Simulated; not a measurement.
Band-structure calculation, with input and output: AlGaN$_{2}$ (part 1 of 2)

System: AlGaN$_{2}$ (8 atoms in the cell).
Method: DFT, PBE with spin-orbit coupling, plane waves, PAW.

The structure was built on a prototype by a generator; it need not be a known phase. The geometry comes from this level: r2SCAN. Figures and captions count atoms from 1; the log counts them from 0 in places.

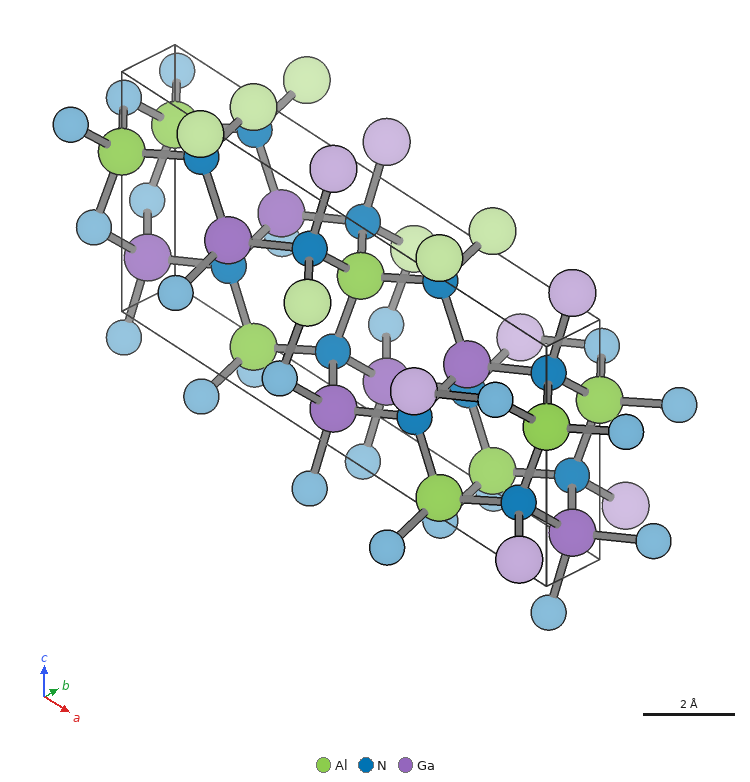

**Figure 1.** The structure (ball-and-stick view of the cell 2 times as large as that of the calculation, set on its symmetry axes, seen slightly off an axis; neighbours outside the cell are drawn fainter). An atom can appear more than once, as a periodic image. Near neighbours in the periodic cell (some may lie outside the picture): Al has 4 N at 1.88 to 1.91 Å; N has 3 Al at 1.90 to 1.91 Å and 1 Ga at 1.95 Å; N has 2 Al at 1.89 to 1.90 Å and 2 Ga at 1.94 to 1.95 Å; Ga has 4 N at 1.93 to 1.95 Å; N has 1 Al at 1.88 Å and 3 Ga at 1.93 to 1.94 Å.

Input file
```yaml
crystal:
  lattice:
    - [5.7718776081, -1.5723950084, -0.0185741042]
    - [5.7718776081, 1.5723950084, -0.0185741042]
    - [-2.5493546464, 0.0, 4.8071352594]
  atoms:
    - { symbol: Al, position: [1.0000874944, 1.0000874944, 0.3341504905] }
    - { symbol: Al, position: [0.2523084774, 0.2523084774, 0.9197786499] }
    - { symbol: "N", position: [0.8126639212, 0.8126639212, 0.1402665588] }
    - { symbol: "N", position: [0.0655559665, 0.0655559665, 0.7250682799] }
    - { symbol: Ga, position: [0.5016387214, 0.5016387214, 0.8336763844] }
    - { symbol: Ga, position: [0.7493946454, 0.7493946454, 0.4158947592] }
    - { symbol: "N", position: [0.3107058119, 0.3107058119, 0.6497922072] }
    - { symbol: "N", position: [0.5576449617, 0.5576449617, 0.2313726702] }
kpoints:
  mp_grid: { grid: [8, 8, 6] }
  band_path:
    path:
      - [0.0, 0.0, 0.0]
      - [-0.2738531397, 0.2738531397, 0.0]
      - [0.2738531397, 0.7261468603, 0.0]
      - [0.5, 0.5, 0.0]
      - [0.5, 0.5, -0.5]
      - [0.2500000452, 0.7499999548, -0.5]
      - [-0.2500000452, 0.2500000452, -0.5]
      - [0.0, 0.0, -0.5]
      - [0.0, 0.5, -0.5]
    npoints: 1
hamiltonian:
  xc: pbe
scf:
  occupations: { method: fixed }
  n_extra_bands: 12
magnetization:
  noncollinear: true
  spin_orbit: true
output:
  forces: true
  stress: true
  eigenvalues: true
  write_density: true
  write_potential: true
  elf: true
  volumetric_format: npy
```

Run on 4 threads of Arm Neoverse V1, 24 GiB of memory available, shared host.

Command:
```bash
dft run input.yaml --threads 4 --pin off --max-ram 6451MiB --backend cpu --events-out ev --progress --plain --runs-dir out
```

What the program printed
```
scf.n_extra_bands = 12 over 52 filled bands (N_el = 52.0): the run solves 64 bands
Engine: dft, aarch64-unknown-linux-gnu
Pseudopotentials: kind: paw_fr
Pseudopotential: Al, paw_fr, valence charge 3, recommended cutoff 420 eV (normal), Al.paw#standard-fr
Pseudopotential: N, paw_fr, valence charge 5, recommended cutoff 420 eV (normal), N.paw#standard-fr
Pseudopotential: Ga, paw_fr, valence charge 13, recommended cutoff 420 eV (normal), Ga.paw#standard-fr
Functional definition: PBE
  parameter kappa = 0.804
  parameter beta = 0.06672455060314922
  exchange = pbe_x(kappa = kappa, mu = beta*pi^2/3)
  correlation = pbe_c(beta = beta)
non-collinear run that drives no moment, with spin-orbit: no starting moment large enough to seed its density (crystal.atoms[].spin), no starting occupations that ask for one, no magnetisation constraint and no magnetic field, so the semilocal B_xc is pinned to zero
Crystal: 8 atoms, lattice volume = 87.107 Å³
Basis set: ecut = 420 eV, 1689 PW (Γ), exchange–correlation on 80×80×80 points (8 copies of the dense FFT grid, shifted against one another)
Bands: 64, of which v1, the nominal top of the filled ones, is band 52 counted from 1 (51 counted from 0)
Symmetry: 2 space group operations + 2 with time reversal
Magnetic group: BNS 8.33 (UNI 40), of the structure as read, at distance tolerance 4.4e-5 Å
k-points: 114 of 384 (time reversal used)
Projection manifold: j_resolved (fully-relativistic pseudo-atomic orbitals)
Non-local potential: Al, projectors of the file, l = 0: 2, l = 1: 4, l = 2: 2
Non-local potential: N, projectors of the file, l = 0: 2, l = 1: 4, l = 2: 2
Non-local potential: Ga, projectors of the file, l = 0: 2, l = 1: 4, l = 2: 6, l = 3: 2
PAW form: soft (Blöchl's): semilocal exchange-correlation on the pseudo side does not see the compensation charge
PAW one-centre angular grid: Al, 110 points (default); XC on 64 Gauss nodes
PAW one-centre angular grid: N, 110 points (default); XC on 64 Gauss nodes
PAW one-centre angular grid: Ga, 590 points (default); XC on 64 Gauss nodes
Initial density: superposition of atomic densities (chi_scale 0.1, normalization cell, long waves kept (reshape's long-wave potential 0.09 eV rms))
Initial wavefunctions: pseudopotential atomic-orbital guess
Functional: x = pbe(κ = 0.804, μ = 0.2195149727645171), c = pbe(β = 0.06672455060314922)
SCF iter   1: F=—  HF=-10188.444151 eV  |F-HF|=—  |Δ(HF+E_count)|=         —  Δρ=1.23e-1  dr2=1.38e1  dr2_m=0.00e0 (ungated)  ethr=3.10e-3  |M|=0.00e0 ∫|m|=0.00e0 μB  |m|>n=0.0e0 m-floor=0.0e0 τ_xc=0.0e0  β_m=0.30  ⟨swp⟩=5.1  Hψ=30194  notcnv=0  defer=870
preconditioner: auto → Resta (q_TF=auto, 2.504 Å⁻¹)  ε∞=4.3  [insulator: Δε(μ)=3.929 eV  Ē_g=15.860 eV  n_scr=22 (ndim 8)  ℏωp=28.7 eV  f_vac=0.000  ε∞_Penn≈4.3]
spin=Noncollinear: Resta preconditioning applied to the charge; magnetization (m_x, m_y, m_z) channels mix plain (no charge-response kernel on spin).
SCF iter   2: F=—  HF=-10185.466762 eV  |F-HF|=—  |Δ(HF+E_count)|=    2.98e0  Δρ=6.67e-2  dr2=3.83e0  dr2_m=0.00e0 (ungated)  ethr=3.10e-3  |M|=0.00e0 ∫|m|=0.00e0 μB  |m|>n=0.0e0 m-floor=0.0e0 τ_xc=0.0e0  β_m=0.45  ⟨swp⟩=2.4  Hψ=15031  notcnv=0  defer=758
SCF iter   3: F=—  HF=-10184.454848 eV  |F-HF|=—  |Δ(HF+E_count)|=    1.01e0  Δρ=2.48e-2  dr2=3.28e-1  dr2_m=0.00e0 (ungated)  ethr=3.10e-3  |M|=0.00e0 ∫|m|=0.00e0 μB  |m|>n=0.0e0 m-floor=0.0e0 τ_xc=0.0e0  β_m=0.71  ⟨swp⟩=2.5  Hψ=13301  notcnv=0  defer=790
SCF iter   4: F=—  HF=-10184.416187 eV  |F-HF|=—  |Δ(HF+E_count)|=   3.87e-2  Δρ=3.02e-3  dr2=7.39e-3  dr2_m=0.00e0 (ungated)  ethr=6.31e-4  |M|=0.00e0 ∫|m|=0.00e0 μB  |m|>n=0.0e0 m-floor=0.0e0 τ_xc=0.0e0  β_m=0.79  ⟨swp⟩=3.0  Hψ=14726  notcnv=0  defer=904
SCF iter   5: F=—  HF=-10184.420138 eV  |F-HF|=—  |Δ(HF+E_count)|=   3.95e-3  Δρ=2.26e-3  dr2=2.34e-3  dr2_m=0.00e0 (ungated)  ethr=1.42e-5  |M|=0.00e0 ∫|m|=0.00e0 μB  |m|>n=0.0e0 m-floor=0.0e0 τ_xc=0.0e0  β_m=0.71  ⟨swp⟩=2.8  Hψ=13289  notcnv=0  defer=912
SCF iter   6: F=—  HF=-10184.419600 eV  |F-HF|=—  |Δ(HF+E_count)|=   5.39e-4  Δρ=4.55e-4  dr2=1.40e-4  dr2_m=0.00e0 (ungated)  ethr=4.49e-6  |M|=0.00e0 ∫|m|=0.00e0 μB  |m|>n=0.0e0 m-floor=0.0e0 τ_xc=0.0e0  β_m=0.79  ⟨swp⟩=2.0  Hψ=13046  notcnv=0  defer=912
SCF iter   7: F=—  HF=-10184.419712 eV  |F-HF|=—  |Δ(HF+E_count)|=   1.13e-4  Δρ=1.65e-4  dr2=2.35e-5  dr2_m=0.00e0 (ungated)  ethr=2.70e-7  |M|=0.00e0 ∫|m|=0.00e0 μB  |m|>n=0.0e0 m-floor=0.0e0 τ_xc=0.0e0  β_m=0.89  ⟨swp⟩=2.0  Hψ=13074  notcnv=0  defer=912
SCF iter   8: F=—  HF=-10184.419769 eV  |F-HF|=—  |Δ(HF+E_count)|=   5.61e-5  Δρ=1.28e-4  dr2=1.43e-5  dr2_m=0.00e0 (ungated)  ethr=4.53e-8  |M|=0.00e0 ∫|m|=0.00e0 μB  |m|>n=0.0e0 m-floor=0.0e0 τ_xc=0.0e0  β_m=0.78  ⟨swp⟩=2.0  Hψ=12654  notcnv=0  defer=641
SCF iter   9: F=—  HF=-10184.419768 eV  |F-HF|=—  |Δ(HF+E_count)|=   9.51e-7  Δρ=1.45e-5  dr2=1.63e-7  dr2_m=0.00e0 (ungated)  ethr=2.75e-8  |M|=0.00e0 ∫|m|=0.00e0 μB  |m|>n=0.0e0 m-floor=0.0e0 τ_xc=0.0e0  β_m=0.86  ⟨swp⟩=2.0  Hψ=10263  notcnv=0  defer=647
SCF iter  10: F=-10184.419768 eV  HF=-10184.419768 eV  |F-HF|=1.42e-10  |Δ(HF+E_count)|=   1.39e-7  Δρ=4.35e-6  dr2=1.37e-8  dr2_m=0.00e0 (ungated)  ethr=1.92e-10  |M|=0.00e0 ∫|m|=0.00e0 μB  |m|>n=0.0e0 m-floor=0.0e0 τ_xc=0.0e0  ⟨swp⟩=16.7  Hψ=52789  notcnv=0
SCF 1 converged in 10 iterations: F = -10184.419768 eV  dr2 = 1.37e-8
  greatest PAW one-centre occupation: 0.995 electrons in one spin orbital (limit 2), on the Ga atom at site 4 (counted from 0), in its partial waves of l = 2
```

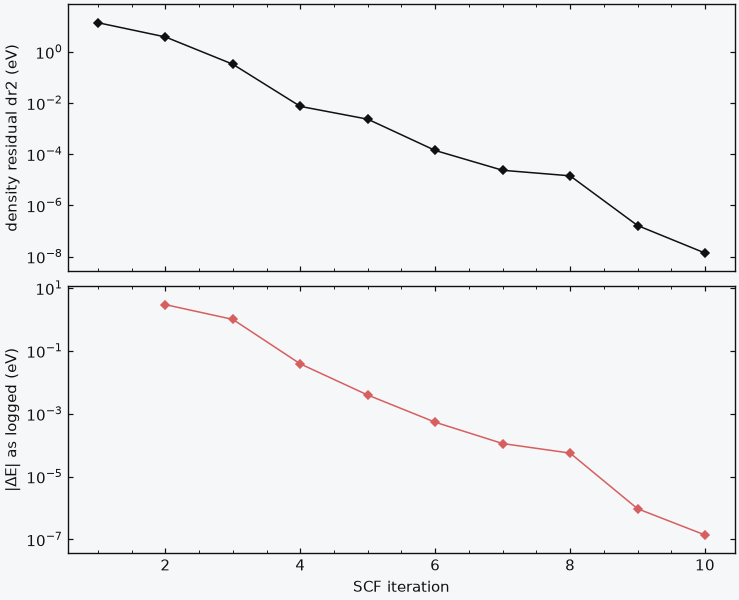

**Figure 2.** Convergence of the self-consistent field: density residual dr2 and size of the energy change against the SCF iteration. The residual falls at every step.

```
NSCF: frozen V_eff on 9 k-points
SCF converged after 10 iterations
Magnetization: |M| = 0.0000 μB,  M = (+0.0000, +0.0000, +0.0000) μB
Absolute magnetization: 0.0000 μB (∫|m|)
  site 0: m = (+0.0000, +0.0000, +0.0000) μB, |m| = 0.0000 μB  (R = 0.78 Å)
  site 1: m = (+0.0000, +0.0000, +0.0000) μB, |m| = 0.0000 μB  (R = 0.78 Å)
  site 2: m = (+0.0000, +0.0000, +0.0000) μB, |m| = 0.0000 μB  (R = 0.78 Å)
  site 3: m = (+0.0000, +0.0000, +0.0000) μB, |m| = 0.0000 μB  (R = 0.78 Å)
  site 4: m = (+0.0000, +0.0000, +0.0000) μB, |m| = 0.0000 μB  (R = 0.80 Å)
  site 5: m = (+0.0000, +0.0000, +0.0000) μB, |m| = 0.0000 μB  (R = 0.80 Å)
  site 6: m = (+0.0000, +0.0000, +0.0000) μB, |m| = 0.0000 μB  (R = 0.78 Å)
  site 7: m = (+0.0000, +0.0000, +0.0000) μB, |m| = 0.0000 μB  (R = 0.78 Å)
Free energy (F): -10184.419768 eV
Harris-Foulkes:  -10184.419768 eV  (|F-HF|=1.42e-10)
Internal energy: -10184.419768 eV  (E = F + TS)
E sigma→0 (E₀):  -10184.419768 eV
Fermi energy:    8.538329 eV
--- Per-component energies (eV) ---
  E_band       = 5.735564
  E_kinetic    = 814.126106
  E_local      = -5023.489505  (includes V_loc(G=0)·N_el)
  E_nonlocal   = 1060.152563
  E_hartree    = 2280.723816
  E_xc         = -461.605459
  E_vxc        = -484.673341  (∫ρ·V_xc dr)
  E_paw        = -5431.747101  (= ΣΔE_a)
  E_vpaw       = -921.828195  (= ΣTr[D̂ρ^β])
  E_aug_tail   = 0.000254  (compensation charges beyond the density's cutoff)
  E_ewald      = -3422.580441
  E_smearing   = -0.000000  (= −TS)
  E_closure    = -0.000000  (closes the sum)
  Σ components = -10184.419768   (vs F -10184.419768, Δ=0.00e0)
--- Forces (eV/Å), atoms counted from 1 ---
  atom   1  Al    -0.00793658     0.00000000    -0.00042623
  atom   2  Al     0.00207336     0.00000000     0.01625811
  atom   3  N      0.05468901     0.00000000    -0.04689698
  atom   4  N      0.08625478    -0.00000000    -0.03504656
  atom   5  Ga     0.00829285     0.00000000    -0.00323711
  atom   6  Ga    -0.00345590    -0.00000000    -0.01740166
  atom   7  N     -0.05475842     0.00000000     0.05156993
  atom   8  N     -0.08514945    -0.00000000     0.03518700
  max |Σ_I F_I| component: 9.65e-6 eV/Å
--- Stress (GPa, compression-positive) ---
        5.426989       0.000000       0.008170
        0.000000       5.455552       0.000000
        0.008168       0.000000       5.415394
  P = ⅓ Tr σ = 5.4326 GPa (54.326 kbar)
--- Band table (eV; the first three rows and the last of 114) ---
  k-point 0: bands = ["-7.0883", "-7.0883", "-6.0264", "-6.0264", "-5.7246", "-5.7246", "-5.4862", "-5.4862", "-4.8147", "-4.8147", "-4.6664", "-4.6664", "-4.5559", "-4.5559", "-4.4131", "-4.4131", "-4.3409", "-4.3409", "-4.2822", "-4.2822", "-4.2649", "-4.2649", "-3.7481", "-3.7481", "-3.4556", "-3.4556", "-3.1620", "-3.1620", "1.8119", "1.8119", "2.4153", "2.4153", "2.6200", "2.6200", "6.7740", "6.7740", "6.7898", "6.7898", "6.8344", "6.8344", "6.8763", "6.8763", "7.6184", "7.6184", "7.6524", "7.6524", "8.3859", "8.3859", "8.4693", "8.4693", "8.5383", "8.5383", "11.5049", "11.5049", "13.2257", "13.2257", "13.5584", "13.5584", "14.0505", "14.0505", "17.0563", "17.0563", "17.1207", "17.1207"]
  k-point 1: bands = ["-6.9895", "-6.9894", "-6.0497", "-6.0268", "-5.7626", "-5.7405", "-5.5097", "-5.4864", "-4.8171", "-4.7955", "-4.6824", "-4.6671", "-4.6007", "-4.5133", "-4.4454", "-4.3988", "-4.3534", "-4.3222", "-4.2873", "-4.2832", "-4.2721", "-4.2539", "-3.8519", "-3.8273", "-3.5229", "-3.4812", "-3.2923", "-3.2558", "2.0640", "2.0691", "2.6027", "2.6042", "3.0058", "3.0102", "6.3498", "6.3564", "6.6674", "6.6685", "7.0048", "7.0049", "7.0579", "7.0593", "7.2321", "7.2376", "7.5688", "7.5691", "7.8464", "7.8480", "8.3746", "8.3757", "8.4121", "8.4146", "12.0984", "12.0997", "13.2757", "13.2784", "13.8883", "13.8978", "14.4090", "14.4124", "16.9109", "16.9147", "17.3793", "17.3821"]
  k-point 2: bands = ["-6.7223", "-6.7219", "-6.1145", "-6.0854", "-5.8490", "-5.8174", "-5.5400", "-5.5196", "-4.8069", "-4.7570", "-4.7165", "-4.6756", "-4.6418", "-4.5324", "-4.4537", "-4.4044", "-4.3504", "-4.3055", "-4.2938", "-4.2920", "-4.2669", "-4.2400", "-4.0869", "-4.0317", "-3.6209", "-3.6001", "-3.4090", "-3.3812", "2.6601", "2.6655", "3.1110", "3.1121", "3.9418", "3.9447", "5.6291", "5.6417", "6.1732", "6.1831", "6.6925", "6.6955", "6.6982", "6.7030", "7.0940", "7.0948", "7.3999", "7.4010", "7.5770", "7.5793", "8.1156", "8.1162", "8.2240", "8.2274", "13.0938", "13.0953", "13.5805", "13.5844", "14.5876", "14.6002", "15.1432", "15.1484", "16.7199", "16.7256", "17.0337", "17.0567"]
  k-point 113: bands = ["-6.4619", "-6.4619", "-6.2208", "-6.2208", "-5.9217", "-5.9217", "-5.5243", "-5.5243", "-4.8115", "-4.8115", "-4.7005", "-4.7005", "-4.6209", "-4.6209", "-4.4182", "-4.4182", "-4.3399", "-4.3399", "-4.2909", "-4.2909", "-4.2735", "-4.2735", "-4.1387", "-4.1387", "-3.7514", "-3.7514", "-3.3018", "-3.3018", "2.9356", "2.9356", "3.7477", "3.7477", "4.5518", "4.5518", "5.2319", "5.2319", "5.6684", "5.6684", "5.7714", "5.7714", "6.7405", "6.7405", "7.1168", "7.1168", "7.4353", "7.4353", "7.5932", "7.5932", "8.0418", "8.0418", "8.1237", "8.1237", "13.6321", "13.6321", "13.8918", "13.8918", "15.2714", "15.2714", "15.5569", "15.5569", "15.6859", "15.6859", "16.7015", "16.7015"]
```

Run time: the run behind this (8 atoms in its input) needed 78 s on 4 threads of Arm Neoverse V1. The machine was shared, and the program was a development build.
